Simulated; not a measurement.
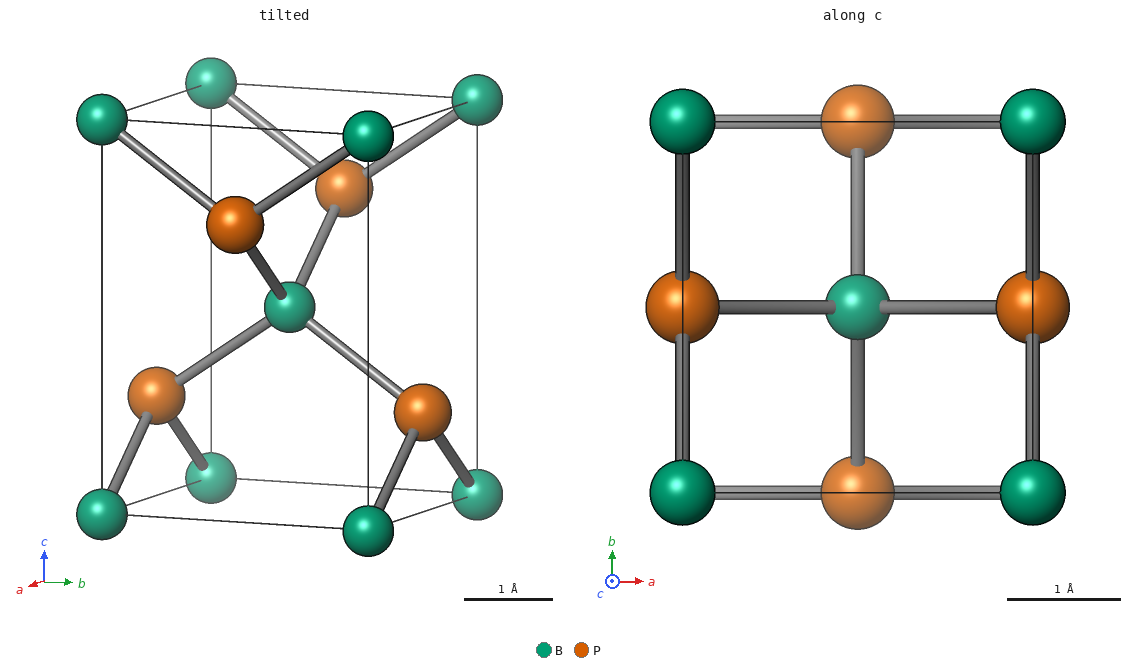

We look at a ball-and-stick model of the crystal slightly off an axis and along the c axis. The conventional unit cell is drawn as a box.

BP, space group Imm2 (No. 44), a = 3.116 Å, b = 3.300 Å, c = 4.537 Å, α = 90.00°, β = 90.00°, γ = 90.00°. The cell started as a structure type filled with these elements by a generator (whether the compound takes this form wasn't checked). The cell was then strained or its atoms displaced on purpose. A calculation with the program used it as input.

This one geometry was computed with an electronic-structure code (DFT, plane waves, PAW) at three levels of theory: HSE06, PBE and r2SCAN. It was relaxed with r2SCAN and then strained.

Which level gives the highest pressure at this volume, and what does that say about its equilibrium volume?

Answer. Highest: PBE (1.7 GPa), which points to the largest equilibrium volume. Lowest, with the smallest volume: HSE06 (-0.9 GPa). Levels within 0.5 GPa of each other can't be told apart.

How does the band gap change with the level of theory?

Answer. PBE: a gap of 0.64 eV, indirect; r2SCAN: a gap of 0.79 eV, indirect; HSE06: a gap of 1.34 eV, indirect.

Collect the results in a table.

Answer.
| level | cutoff (eV) | k-mesh of the run's cell | gap (eV) | pressure (GPa) |
| --- | --- | --- | --- | --- |
| HSE06 | 420 | 6×6×6 | 1.34 | -0.9 |
| PBE | 420 | 10×10×10 | 0.64 | 1.7 |
| r2SCAN | 500 | 10×10×10 | 0.79 | 0.4 |

Gaps are taken on the k-mesh or band path of each run.

Wall-clock times with 2 atoms in the input: PBE single point, 0.71 s; r2SCAN single point, 1.3 s; HSE06 single point, 6.5 s. They ran on 4 threads (processor not recorded). Launch command: `dft run input.yaml --threads 4 --pin off --max-ram 3686MiB --backend cpu --events-out ev --progress --plain --runs-dir out`. This isn't a like-for-like benchmark. The program was a development build.
